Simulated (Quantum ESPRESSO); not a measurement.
## Single-point calculation, with input and output: TiSi₂

The run: single-point calculation of TiSi₂ (P1, 3 atoms in the cell). Method and program: Kohn-Sham DFT of a periodic cell, PBE, SSSP 1.3 efficiency PBE, no spin polarisation (Quantum ESPRESSO 7.5).

The structure was built on a prototype by a generator; it need not be a known phase.

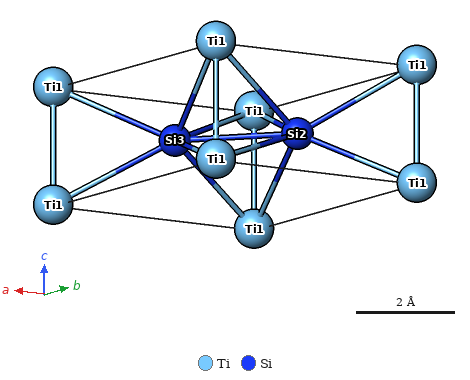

Figure 1. The input geometry (ball-and-stick view of the cell of the calculation, seen at an oblique angle; atoms are numbered from 1 in the order of the input). Near neighbours in the crystal (not all of them lie inside the picture): Ti has 12 Si at 2.76 to 2.91 Å and 2 Ti at 2.56 Å; Si has 5 Si at 2.48 to 2.56 Å and 6 Ti at 2.76 to 2.91 Å.

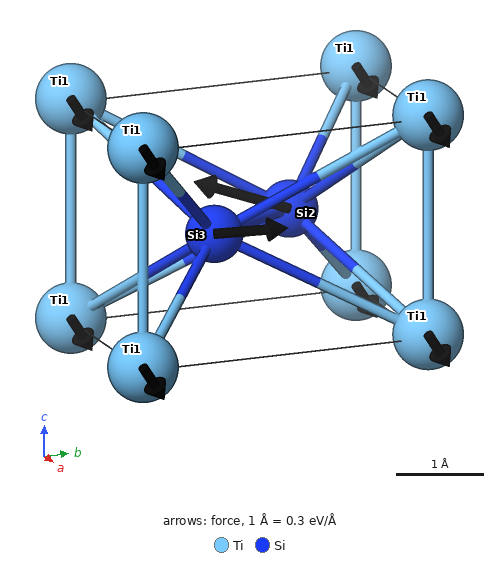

Figure 2. Forces on the atoms as black arrows (ball-and-stick view of the cell of the calculation, seen slightly off an axis; atoms are numbered from 1 in the order of the input). The largest act on Si2 (0.38 eV/Å); Si3 (0.27 eV/Å); Ti1 (0.17 eV/Å). The geometry is not a stationary point of this energy.

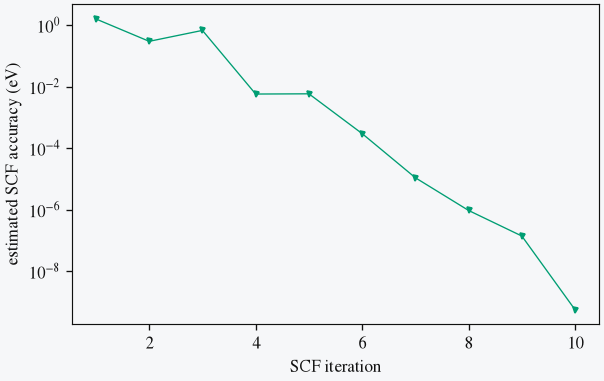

Figure 3. Convergence of the self-consistent field: estimated SCF accuracy against the iteration. The field takes 10 iterations in all.

The input and output of the run follow.

**Input**
```
&CONTROL
  calculation = 'scf'
  prefix = 'pwscf'
  outdir = './tmp'
  pseudo_dir = './pseudo'
  tprnfor = .true.
  tstress = .true.
  disk_io = 'nowf'
/
&SYSTEM
  ibrav = 0
  nat = 3
  ntyp = 2
  ecutwfc = 55
  ecutrho = 440
  nbnd = 16
  occupations = 'smearing'
  smearing = 'fd'
  degauss = 0.00367493
/
&ELECTRONS
  conv_thr = 6d-10
  electron_maxstep = 120
  mixing_beta = 0.5
/
ATOMIC_SPECIES
Ti    47.8670 ti_pbe_v1.4.uspp.F.UPF
Si    28.0850 Si.pbe-n-rrkjus_psl.1.0.0.UPF
CELL_PARAMETERS angstrom
   4.3746400000    0.0000000000    0.0000000000
  -2.1873200000    3.7885500000    0.0000000000
   0.0000000000    0.0000000000    2.5610100000
ATOMIC_POSITIONS crystal
Ti    -0.0001870000   -0.0028890000    0.0167320000
Si     0.3359510000    0.6782800000    0.4893240000
Si     0.6643630000    0.3316790000    0.4994970000
K_POINTS automatic
7 7 10 0 0 0
```

Run as:
```bash
OMP_NUM_THREADS=1 pw.x -in pw.in > pw.out
```

**The program's output**
```
This program is part of the open-source Quantum ESPRESSO suite
     for quantum simulation of materials; please cite
         "P. Giannozzi et al., J. Phys.:Condens. Matter 21 395502 (2009);
         "P. Giannozzi et al., J. Phys.:Condens. Matter 29 465901 (2017);
         "P. Giannozzi et al., J. Chem. Phys. 152 154105 (2020);
          URL
     in publications or presentations arising from this work. More details at

     G-vector sticks info
     --------------------
     sticks:   dense  smooth     PW     G-vecs:    dense   smooth      PW
     Sum        2077    1039    313                44649    15773    2713

     Using Slab Decomposition

     bravais-lattice index     =            0
     lattice parameter (alat)  =       8.2669  a.u.
     unit-cell volume          =     286.4331 (a.u.)^3
     number of atoms/cell      =            3
     number of atomic types    =            2
     number of electrons       =        20.00
     number of Kohn-Sham states=           16
     kinetic-energy cutoff     =      55.0000  Ry
     charge density cutoff     =     440.0000  Ry
     scf convergence threshold =      6.0E-10
     mixing beta               =       0.5000
     number of iterations used =            8  plain     mixing
     Exchange-correlation= PBE
                           (   1   4   3   4   0   0   0)

     celldm(1)=   8.266871  celldm(2)=   0.000000  celldm(3)=   0.000000
     celldm(4)=   0.000000  celldm(5)=   0.000000  celldm(6)=   0.000000

     crystal axes: (cart. coord. in units of alat)
               a(1) = (   1.000000   0.000000   0.000000 )
               a(2) = (  -0.500000   0.866026   0.000000 )
               a(3) = (   0.000000   0.000000   0.585422 )

     reciprocal axes: (cart. coord. in units 2 pi/alat)
               b(1) = (  1.000000  0.577350 -0.000000 )
               b(2) = (  0.000000  1.154700  0.000000 )
               b(3) = (  0.000000 -0.000000  1.708170 )

     PseudoPot. # 1 for Ti read from file:
     ti_pbe_v1.4.uspp.F.UPF
     Pseudo is Ultrasoft + core correction, Zval = 12.0
     Generated by new atomic code, or converted to UPF format
     Using radial grid of  851 points,  6 beta functions with:
                l(1) =   0
                l(2) =   0
                l(3) =   1
                l(4) =   1
                l(5) =   2
                l(6) =   2
     Q(r) pseudized with  6 coefficients,  rinner =    1.000   1.000   1.000
                                                       1.000   1.000

     PseudoPot. # 2 for Si read from file:
     Si.pbe-n-rrkjus_psl.1.0.0.UPF
     Pseudo is Ultrasoft + core correction, Zval =  4.0
     Generated using "atomic" code by A. Dal Corso  v.5.1
     Using radial grid of 1141 points,  6 beta functions with:
                l(1) =   0
                l(2) =   0
                l(3) =   1
                l(4) =   1
                l(5) =   2
                l(6) =   2
     Q(r) pseudized with 0 coefficients

     atomic species   valence    mass     pseudopotential
     Ti               12.00    47.86700     Ti( 1.00)
     Si                4.00    28.08500     Si( 1.00)

     No symmetry found

   Cartesian axes

     site n.     atom                  positions (alat units)
         1        Ti     tau(   1) = (   0.0012575  -0.0025019   0.0097953  )
         2        Si     tau(   2) = (  -0.0031890   0.5874078   0.2864610  )
         3        Si     tau(   3) = (   0.4985235   0.2872425   0.2924165  )

     number of k points=   246  Fermi-Dirac smearing, width (Ry)=  0.0037

     Number of k-points >= 100: set verbosity='high' to print them.

     Dense  grid:    44649 G-vectors     FFT dimensions: (  60,  60,  36)

     Smooth grid:    15773 G-vectors     FFT dimensions: (  40,  40,  24)

     Check: negative core charge=   -0.000002

     Initial potential from superposition of free atoms

     starting charge      18.9988, renormalised to      20.0000

     negative rho (up, down):  1.276E-03 0.000E+00
     Starting wfcs are   18 randomized atomic wfcs

     Self-consistent Calculation

     iteration #  1     ecut=    55.00 Ry     beta= 0.50
     Davidson diagonalization with overlap
     ethr =  1.00E-02,  avg # of iterations =  3.9

     Threshold (ethr) on eigenvalues was too large:
     Diagonalizing with lowered threshold

     Davidson diagonalization with overlap
     ethr =  5.22E-04,  avg # of iterations =  2.6

     negative rho (up, down):  1.064E-03 0.000E+00

     total energy              =    -142.12893929 Ry
     estimated scf accuracy    <       0.11497542 Ry

     iteration #  2     ecut=    55.00 Ry     beta= 0.50
     Davidson diagonalization with overlap
     ethr =  5.75E-04,  avg # of iterations =  2.1

     negative rho (up, down):  7.669E-04 0.000E+00

     total energy              =    -142.13472518 Ry
     estimated scf accuracy    <       0.02232997 Ry

     iteration #  3     ecut=    55.00 Ry     beta= 0.50
     Davidson diagonalization with overlap
     ethr =  1.12E-04,  avg # of iterations =  2.7

     negative rho (up, down):  7.304E-04 0.000E+00

     total energy              =    -142.13794168 Ry
     estimated scf accuracy    <       0.04988514 Ry

     iteration #  4     ecut=    55.00 Ry     beta= 0.50
     Davidson diagonalization with overlap
     ethr =  1.12E-04,  avg # of iterations =  2.0

     negative rho (up, down):  5.990E-04 0.000E+00

     total energy              =    -142.14393969 Ry
     estimated scf accuracy    <       0.00042330 Ry

     iteration #  5     ecut=    55.00 Ry     beta= 0.50
     Davidson diagonalization with overlap
     c_bands:  1 eigenvalues not converged
     c_bands:  1 eigenvalues not converged
     ethr =  2.12E-06,  avg # of iterations =  7.1

     negative rho (up, down):  5.897E-04 0.000E+00

     total energy              =    -142.14410586 Ry
     estimated scf accuracy    <       0.00043631 Ry

     iteration #  6     ecut=    55.00 Ry     beta= 0.50
     Davidson diagonalization with overlap
     ethr =  2.12E-06,  avg # of iterations =  1.0

     negative rho (up, down):  5.855E-04 0.000E+00

     total energy              =    -142.14413268 Ry
     estimated scf accuracy    <       0.00002195 Ry

     iteration #  7     ecut=    55.00 Ry     beta= 0.50
     Davidson diagonalization with overlap
     ethr =  1.10E-07,  avg # of iterations =  2.5

     negative rho (up, down):  5.855E-04 0.000E+00

     total energy              =    -142.14413702 Ry
     estimated scf accuracy    <       0.00000084 Ry

     iteration #  8     ecut=    55.00 Ry     beta= 0.50
     Davidson diagonalization with overlap
     ethr =  4.21E-09,  avg # of iterations =  3.0

     negative rho (up, down):  5.855E-04 0.000E+00

     total energy              =    -142.14413717 Ry
     estimated scf accuracy    <       0.00000007 Ry

     iteration #  9     ecut=    55.00 Ry     beta= 0.50
     Davidson diagonalization with overlap
     ethr =  3.29E-10,  avg # of iterations =  2.6

     negative rho (up, down):  5.855E-04 0.000E+00

     total energy              =    -142.14413719 Ry
     estimated scf accuracy    <       0.00000001 Ry

     iteration # 10     ecut=    55.00 Ry     beta= 0.50
     Davidson diagonalization with overlap
     ethr =  5.67E-11,  avg # of iterations =  1.9

     negative rho (up, down):  5.855E-04 0.000E+00

     End of self-consistent calculation

     Number of k-points >= 100: set verbosity='high' to print the bands.

     the Fermi energy is    12.9989 ev

!    total energy              =    -142.14413720 Ry
     estimated scf accuracy    <          4.1E-11 Ry
     smearing contrib. (-TS)   =      -0.00121600 Ry
     internal energy E=F+TS    =    -142.14292120 Ry

     The total energy is F=E-TS. E is the sum of the following terms:
     one-electron contribution =     -48.54872244 Ry
     hartree contribution      =      33.64971975 Ry
     xc contribution           =     -30.63882106 Ry
     ewald contribution        =     -96.60509744 Ry

     convergence has been achieved in  10 iterations

     negative rho (up, down):  5.855E-04 0.000E+00

     Forces acting on atoms (cartesian axes, Ry/au):

     atom    1 type  1   force =    -0.00249021    0.00345117   -0.00491034
     atom    2 type  2   force =     0.00295288   -0.01380630    0.00441902
     atom    3 type  2   force =    -0.00046267    0.01035513    0.00049131

     Total force =     0.019203     Total SCF correction =     0.000002

     Computing stress (Cartesian axis) and pressure

     negative rho (up, down):  5.855E-04 0.000E+00
          total   stress  (Ry/bohr**3)                   (kbar)     P=        1.62
  -0.00002264   0.00000220   0.00000637           -3.33        0.32        0.94
   0.00000220   0.00009448  -0.00001170            0.32       13.90       -1.72
   0.00000637  -0.00001170  -0.00003887            0.94       -1.72       -5.72

=------------------------------------------------------------------------------=
   JOB DONE.
=------------------------------------------------------------------------------=
```

**Summary**

- outcome: converged
- space group (tolerance 0.01 Å): P1 (1)
- electrons treated: 20
- free energy: −1933.9695 eV
- Fermi energy: 12.999 eV
- gap on the k-point mesh: none (metallic)
- pressure: 0.16 GPa
- largest force (length of the vector): 0.380 eV/Å
- hardware: 1 thread of Intel Xeon (Granite Rapids), 12 GiB of memory available, shared host
- wall time: 1.9 min
- peak memory: 0.31 GiB

**Remarks**

Notes on the run: negative rho.
